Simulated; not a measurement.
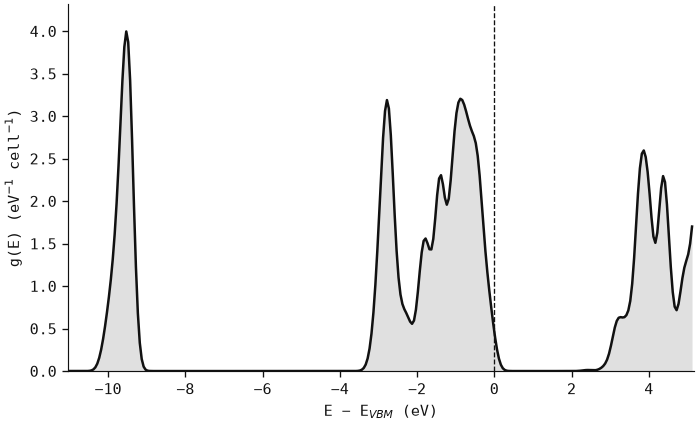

Density of states. Energies are counted from the top of the valence band. The curve is built from the levels of the k mesh with Gaussians 0.3 eV wide, which also blur the band edges.

Calculation on MgTe, space group F-43m (No. 216), 2 atoms in the cell, zincblende type; a = 4.57 Å, b = 4.57 Å, c = 4.57 Å, α = 60.00°, β = 60.00°, γ = 60.00°.

Method: DFT, PBE, plane waves, PAW, no spin polarisation, 8×8×8 k mesh, 420 eV cutoff.

Is there a gap at the Fermi level, and how wide?

There is a gap; over the k points computed it is 2.42 eV (direct among those points).

Where is the tallest peak of the filled states in the window?

Within the window shown, the tallest peak of the filled states lies 9.5 eV under the valence-band top, at about 4 states per eV and cell.

How wide is the upper valence band?

The upper group of valence states starts about 3.2 eV under the valence-band top, with a gap beneath it; it holds about 6 electrons a cell.

Spin-orbit coupling is left out, which matters for Te.

Cost: the PBE single point behind this (2 atoms in its input) needed 1.4 s on 2 threads of AMD EPYC 7R13 (Zen 3). Launch command: `dft run input.yaml --threads 2 --pin off --max-ram 20275MiB --backend cpu --events-out ev --progress --plain --runs-dir out`. The host was shared with other jobs. The program was a development build.
